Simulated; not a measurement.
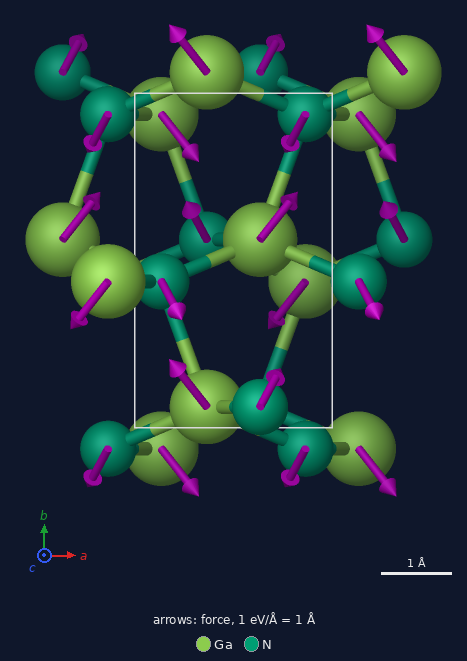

Starting geometry of solid GaN (a generated structure, set up in P2_12_12_1) (coarse preliminary run) with the computed forces as purple arrows. Style: ball-and-stick. Shown: the cell of the calculation, along the c axis.

Method: DFT PBE, scalar-relativistic, plane waves, PAW. Settings: plane-wave cutoff 420 eV; k-point mesh 6 × 4 × 4; occupations gaussian; smearing width 0.1 eV; no spin polarisation; cell and atoms relaxed; force threshold 0.04 eV/Å; at most 70 steps.

> Is this structure relaxed? If not, where do the atoms go?

It isn't relaxed: the largest force vector, on Ga atoms, is 1.04 eV/Å. The final displacements have little in common with the starting forces (cosine between the two patterns 0.19). The largest moves relative to the cell, 0.12 Å, are those of N atoms. Largest moves by element: N 0.12 Å, Ga 0.12 Å. The volume changes by +30.3 %, with a 2.844 → 3.007 Å (+5.7 %), b 4.820 → 5.567 Å (+15.5 %), c 5.219 → 5.568 Å (+6.7 %). Among the contacts that change: Ga–N 1.839 → 2.025 Å, Ga–N 1.807 → 1.973 Å, Ga–N 1.924 → 2.025 Å. Among the angles between lasting bonds that change: N–Ga–N 125.6° → 135.4°, Ga–N–Ga 125.6° → 134.8°, Ga–N–Ga 143.1° → 134.8°. The space group (tolerance 0.01 Å) goes from P2_12_12_1 (No. 19) to P4_32_12 (No. 96). The energy falls by 514 meV per atom in 7 accepted moves (9 points after the start). The largest force component goes from 0.74 to 0.0085 eV/Å. The pressure goes from 73.57 to 0.02 GPa. The SCF was repeated twice at an unchanged geometry on a basis and grid sized afresh for the cell, which shifted the energy by 28.4 meV per atom at most.

The PBE cell relaxation behind this (8 atoms in its input) needed 2.1 min (wall time) on one thread of Arm Neoverse V2, with a peak memory of 0.39 GiB. The command was `dft run input.yaml --threads 1 --pin off --max-ram 2560MiB --backend cpu --events-out ev --progress --plain --runs-dir out`. The host was shared with other jobs. The program was a development build.
